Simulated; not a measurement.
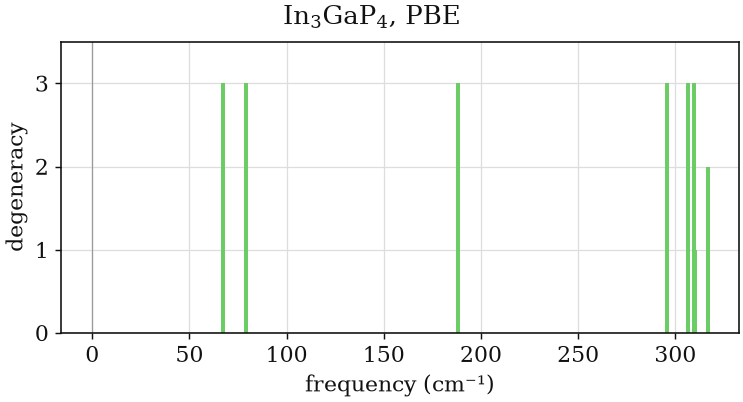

The figure shows the zone-centre optical phonon frequencies (the three acoustic modes are left out) for In₃GaP₄, space group P-43m (No. 215) (cell built by us, not taken from a database).

The given structure:
```
CELL_PARAMETERS angstrom
5.84567 0.00000 0.00000
0.00000 5.84567 0.00000
0.00000 0.00000 5.84567
ATOMIC_POSITIONS crystal
In 0.50000 0.00000 0.50000
In 0.50000 0.50000 0.00000
In 0.00000 0.50000 0.50000
Ga 0.00000 0.00000 0.00000
P 0.23916 0.76084 0.76084
P 0.23916 0.23916 0.23916
P 0.76084 0.76084 0.23916
P 0.76084 0.23916 0.76084
```

How it was computed, with an electronic-structure code: harmonic phonon frequencies at the zone centre with atoms at rest in the given cell, without the long-range term of polar modes, the three translations left out, imaginary frequencies are negative; plane waves with PAW datasets, Γ-centred k mesh. Level: PBE, no spin polarisation.

```csv
setting,value
wave cutoff,420 eV
k mesh,6×6×6
occupations,fixed
pressure,0 GPa
phonon method,linear response
```

Question: Are there unstable modes?

Answer: No frequency is imaginary, so the structure is stable to these displacements (zone-boundary modes weren't tested here).

Question: Where does the highest mode lie?

Answer: The highest mode lies at 316.7 cm⁻¹ (without the field of polar modes).

Question: List the optical modes with their degeneracies.

Answer: 67.1 (×3), 79.0 (×3), 188.2 (×3), 295.5 (×3), 306.3 (×3), 309.4 (×3), 310.3, 316.7 (×2) cm⁻¹.

Caveats: field response not converged on the k mesh.

Timing: the PBE phonon run behind this took 3.5 min of wall time on 4 threads of Arm Neoverse V2, with a peak memory of 4.3 GiB. Command: `dft run input.yaml --threads 4 --pin off --max-ram 8192MiB --backend cpu --events-out ev --progress --plain --runs-dir out`. The host was shared with other jobs. The program was a development build.
